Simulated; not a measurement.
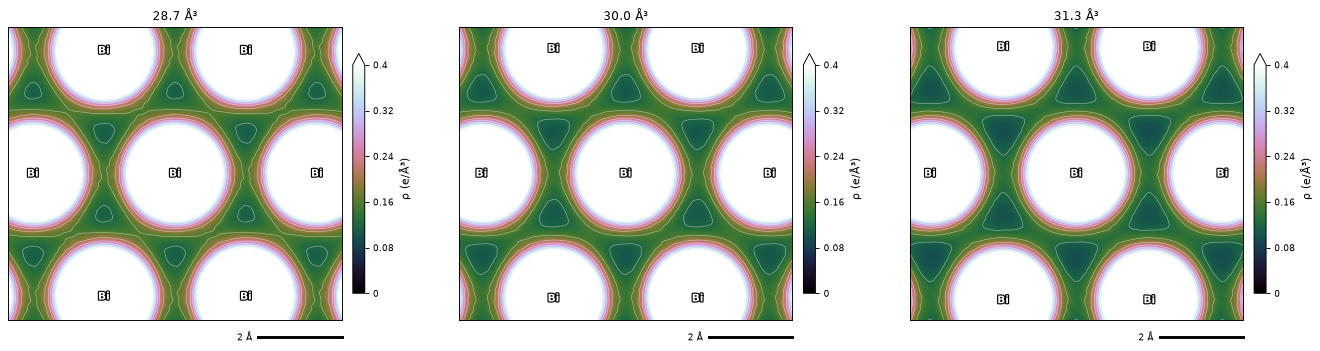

Bi. The valence charge density (pseudo) of cells scaled evenly to different volumes (given per atom above each panel), on the (001) plane of each (indices in the axes of the cell below), at one length scale and on one colour scale.

A generated structure, not necessarily the stable one.

These are results of DFT, RPBE, plane waves (420 eV) with PAW, scalar-relativistic, not measurements.

The largest cell:

```
Bi
1.0
     3.64812    0.00000    0.00000
    -1.82406    3.15937    0.00000
     0.00000    0.00000   12.22037
Bi
4
Direct
  0.00000 0.00000 0.00000
  0.00000 0.00000 0.50000
  0.33333 0.66667 0.25000
  0.66667 0.33333 0.75000
```

| volume (Å³/atom) | Bi–Bi contact in the plane (Å) | ρ at its midpoint (e/Å³) | pressure (GPa) | 
| --- | --- | --- | --- |
| 28.69 | 3.407 | 0.153 | 8.0 | 
| 30.00 | 3.458 | 0.141 | 4.7 | 
| 31.30 | 3.508 | 0.131 | 2.0 | 
| 32.60 | 3.556 | ? | ? | 
| 35.21 | 3.648 | 0.110 | −3.1 | 

What values belong in the row with question marks?

Answer. Over the known rows ln ρ falls by 1.35 per Å of Bi–Bi distance (a least-squares line), which gives 0.124 e/Å³ at 3.556 Å; the calculation gives 0.122 e/Å³. For the pressure, a straight line in volume between the neighbouring rows gives 0.3 GPa; the calculation gives −0.1, lower because pressure rises ever faster on compression.

Time and hardware: 5 timed runs behind this (RPBE equation of state; inputs of 4 atoms) needed 4.4 to 7.2 s of wall time each (median 5 s), on 2 threads (processor not recorded). The program was a development build.
